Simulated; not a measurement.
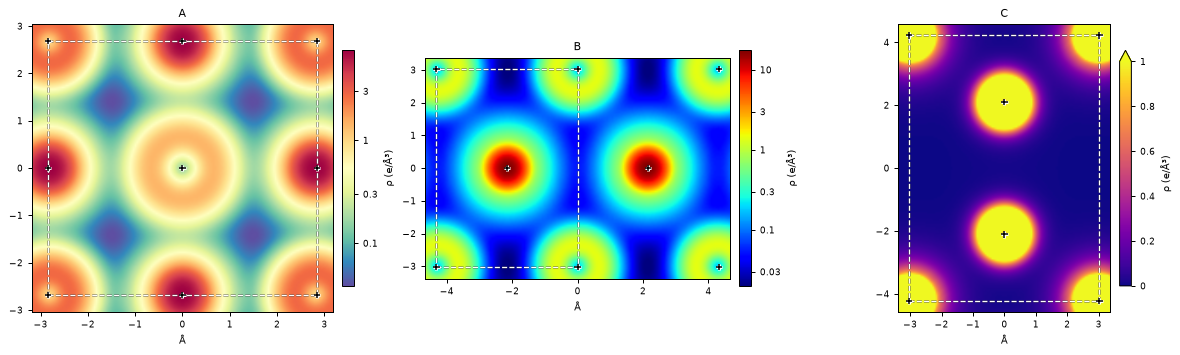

The valence charge density (pseudo) of 3 systems, each on a plane through atoms (crosses mark nuclei in the plane).

Computed with an electronic-structure code, DFT, r2SCAN, plane waves, PAW.

System 1: BaSrO$_{2}$, the (110) plane of the conventional cell. Space group P4/mmm; started from the ordered alloy on rocksalt lattice prototype, which need not be the ambient phase; changed on purpose from its base cell (uniaxial z strain +5.7%); computed pressure about −4 GPa in this cell.

```xyz
4
Lattice="3.7996 0.0000 0.0000 0.0000 3.7996 0.0000 0.0000 0.0000 5.6723" Properties=species:S:1:pos:R:3 pbc="T T T"
Sr    0.0000    0.0000    0.0000
O     0.0000    0.0000    2.8362
Ba    1.8998    1.8998    2.8362
O     1.8998    1.8998    0.0000
```

System 2: Rb$_{2}$Te, the (100) plane of the conventional cell. Space group I4/mmm; started from the antifluorite prototype, which need not be the ambient phase; changed on purpose from its base cell (uniaxial z strain -1.3%).

```yaml
crystal:
  lattice:
    - [4.27617, -4.27617, 0.00000]
    - [4.27617, 4.27617, 0.00000]
    - [0.00000, 0.00000, 8.44116]
  atoms:
    - { symbol: Te, position: [0.00000, 0.00000, 0.00000] }
    - { symbol: Te, position: [0.50000, 0.50000, 0.50000] }
    - { symbol: Rb, position: [0.00000, 0.50000, 0.25000] }
    - { symbol: Rb, position: [0.50000, 0.00000, 0.75000] }
    - { symbol: Rb, position: [0.50000, 0.00000, 0.25000] }
    - { symbol: Rb, position: [0.00000, 0.50000, 0.75000] }
```

System 3: BaTe, the (011̄) plane of the conventional cell. Space group P4/mmm; started from the CsCl prototype, which need not be the ambient phase; changed on purpose from its base cell (biaxial xy strain +1.7%).

```
Ba Te
1.0
     4.31486    0.00000    0.00000
     0.00000    4.31486    0.00000
     0.00000    0.00000    4.24482
Ba Te
1 1
Direct
  0.00000 0.00000 0.00000
  0.50000 0.50000 0.50000
```

> Which map belongs to which system?

Panel A is system 1, BaSrO$_{2}$: the plane holds Sr, O and Ba. Sr–O (2.69 Å): the density is about 0.18 e/Å³ at the midpoint. Panel B is system 3, BaTe: the plane holds Ba and Te. Ba–Te (3.72 Å): ρ at the midpoint is about 0.1 e/Å³. Panel C is system 2, Rb$_{2}$Te: the plane holds Te and Rb. Rb–Te (3.69 Å): ρ at the midpoint is about 0.08 e/Å³, with its minimum of 0.07 e/Å³ about 1.7 Å from Rb.

Timing: 3 timed runs behind this (r2SCAN single point; inputs of 2 to 4 atoms) took 5.5 to 9.1 s of wall time each, on 4 threads of Arm Neoverse N1. Launch command: `dft run input.yaml --threads 4 --pin off --max-ram 3686MiB --backend cpu --events-out ev --progress --plain --runs-dir out`. The hosts were shared, and the program was a development build.
